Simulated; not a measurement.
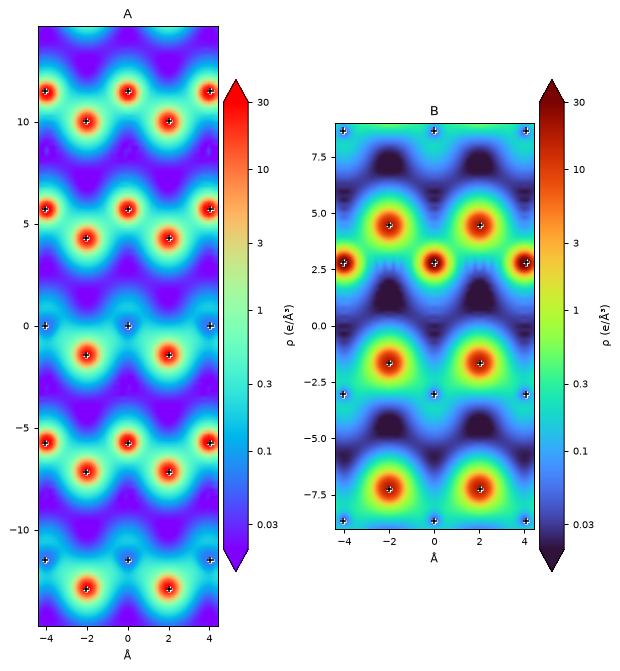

The valence pseudo-density of 2 systems, each on a plane through atoms (crosses mark nuclei in the plane).

The calculation used DFT LDA, scalar-relativistic, plane waves, PAW.

System 1: Al2Ga3As5, the (100) plane of the conventional cell. Space group I-4m2; a structure generated by program, which may or may not match a known phase; computed pressure about −4 GPa in this cell.

```yaml
crystal:
  lattice:
    - [4.05758, 0.00000, 0.00000]
    - [0.00000, 4.05758, 0.00000]
    - [0.00000, 0.00000, 28.69804]
  atoms:
    - { symbol: Al, position: [0.50000, 0.50000, 0.20015] }
    - { symbol: Al, position: [0.00000, 0.00000, 0.70015] }
    - { symbol: Al, position: [0.00000, 0.00000, 0.29985] }
    - { symbol: Al, position: [0.50000, 0.50000, 0.79985] }
    - { symbol: Ga, position: [0.50000, 0.50000, 0.39981] }
    - { symbol: Ga, position: [0.00000, 0.00000, 0.89981] }
    - { symbol: Ga, position: [0.50000, 0.50000, 0.00000] }
    - { symbol: Ga, position: [0.00000, 0.00000, 0.50000] }
    - { symbol: Ga, position: [0.00000, 0.00000, 0.10019] }
    - { symbol: Ga, position: [0.50000, 0.50000, 0.60019] }
    - { symbol: As, position: [0.50000, 0.00000, 0.34952] }
    - { symbol: As, position: [0.00000, 0.50000, 0.84952] }
    - { symbol: As, position: [0.00000, 0.50000, 0.44991] }
    - { symbol: As, position: [0.50000, 0.00000, 0.94991] }
    - { symbol: As, position: [0.00000, 0.50000, 0.05009] }
    - { symbol: As, position: [0.50000, 0.00000, 0.55009] }
    - { symbol: As, position: [0.50000, 0.00000, 0.15048] }
    - { symbol: As, position: [0.00000, 0.50000, 0.65048] }
    - { symbol: As, position: [0.00000, 0.50000, 0.25000] }
    - { symbol: As, position: [0.50000, 0.00000, 0.75000] }
```

System 2: Be5ZnTe6, the (100) plane of the conventional cell. Space group P-4m2; a structure generated by program, which may or may not match a known phase; computed pressure about −3 GPa in this cell.

**Match each panel to its system.**

Panel A is system 1, Al2Ga3As5: the plane holds Al, Ga and As. Al–As (2.48 Å): the density is about 0.46 e/Å³ at the midpoint. Panel B is system 2, Be5ZnTe6: the plane holds Be, Zn and Te. Be–Te (2.47 Å): ρ at the midpoint is about 0.48 e/Å³.

Timing: of two timed runs behind this (LDA single point; inputs of 10 to 12 atoms), the shorter took 2.2 min of wall time and the longer 4.8 min, on 4 threads of Arm Neoverse V2 or Intel Xeon Platinum 8259CL (Skylake/Cascade Lake). Launch command: `dft run input.yaml --threads 4 --pin off --max-ram 8192MiB --backend cpu --events-out ev --progress --plain --runs-dir out`. The hosts were shared with other jobs. The program was a development build.
